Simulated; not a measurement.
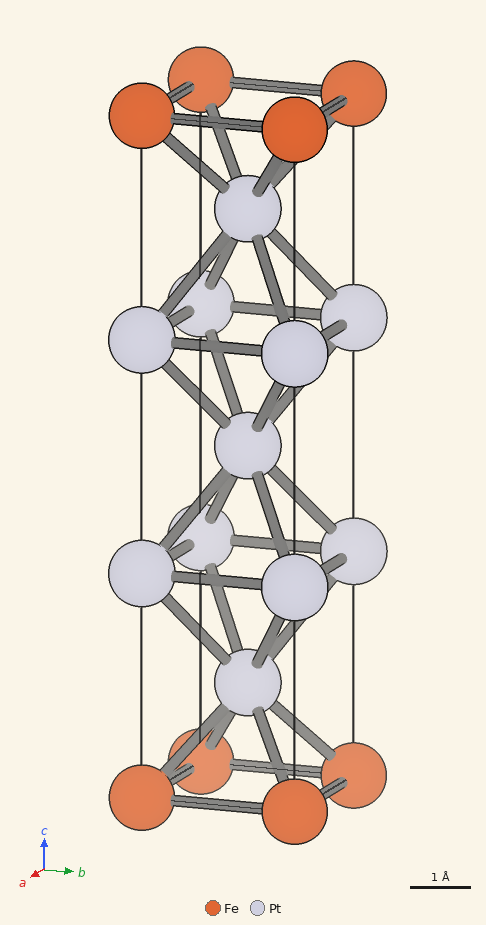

View slightly off an axis, drawn as a ball-and-stick model. Lines trace the edges of the conventional unit cell. Cell: a = 2.77 Å, b = 2.77 Å, c = 11.85 Å, α = 90.00°, β = 90.00°, γ = 90.00°.

Starting structure: a structure type filled with these elements by a generator (whether the compound takes this form wasn't checked). Earlier steps of the study, as a rule a relaxation of our own, may have changed the cell and positions, so they can lie some per cent off the listed ones. It was run through an electronic-structure code as a DFT input.

> Caption:

Chemical formula FePt₅. Space group: P4/mmm (No. 123). Lattice: primitive tetragonal. Cell content: 1 Fe, 5 Pt, that is 1 formula unit. The Fe atoms are each bonded to eight Pt and four Fe in a cuboctahedral arrangement (about 2.7 Å to Pt, 2.8 Å to Fe). Pt takes three kinds of site: 2g with twelve Pt in a cuboctahedral arrangement at about 2.8 to 2.9 Å; 1d with twelve Pt in a cuboctahedral arrangement at about 2.8 Å; 2h with eight Pt and four Fe in a distorted cuboctahedral arrangement (about 2.8 to 2.9 Å to Pt, 2.7 Å to Fe). The bonds build a three-dimensional framework.

The numbers come from an electronic-structure code, DFT PBE, scalar-relativistic, plane waves, PAW, using a kinetic-energy cutoff of 420 eV, a 14×14×4 k-point grid, Gaussian smearing of 0.1 eV, collinear spins.

> Which atoms carry magnetic moments in this run, and how do they order?

The state reached is ferromagnetic. Sizes: Fe 3.0 μB and Pt 0.3 μB; net moment 3.6 μB in the run's cell of 6 atoms.

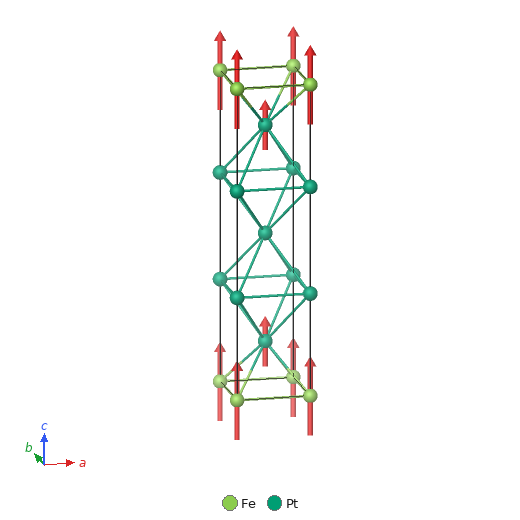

Site moments above 0.25 μB as arrows, small induced ones on non-metal atoms left out (red along the largest or up, blue against, purple across). The run's cell of 6 atoms is drawn.

> What is the band gap, if any?

No gap: in this calculation bands cross the Fermi level.

> What net charge does each kind of atom have (Bader)?

Fe +0.73 e; Pt -0.34 to +0.01 e.

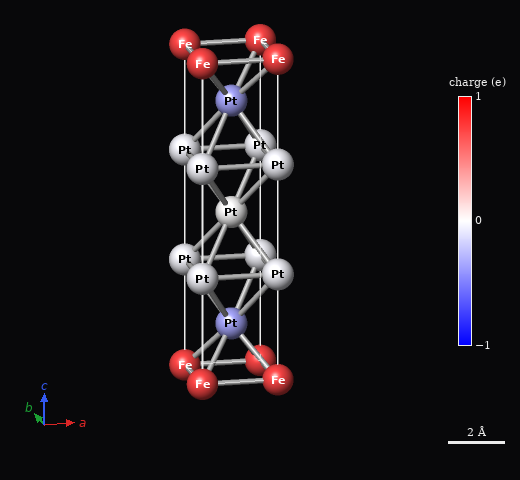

The atoms coloured by those charges. The run's cell of 6 atoms is drawn.

> Has the structure come to rest?

Yes. All forces vanish to within 0.01 eV/Å. The pressure is 0.0 GPa, close to zero.

A run of the calculation behind this (6 atoms in its input, 3 SCF iterations) took 86 s (wall time) on 4 threads of Intel Xeon Platinum 8259CL (Skylake/Cascade Lake), with a peak memory of 1.1 GiB. The command was `dft run input.yaml --threads 4 --pin off --max-ram 8192MiB --backend cpu --events-out ev --progress --plain --runs-dir out`. The host was shared, and the program was a development build.
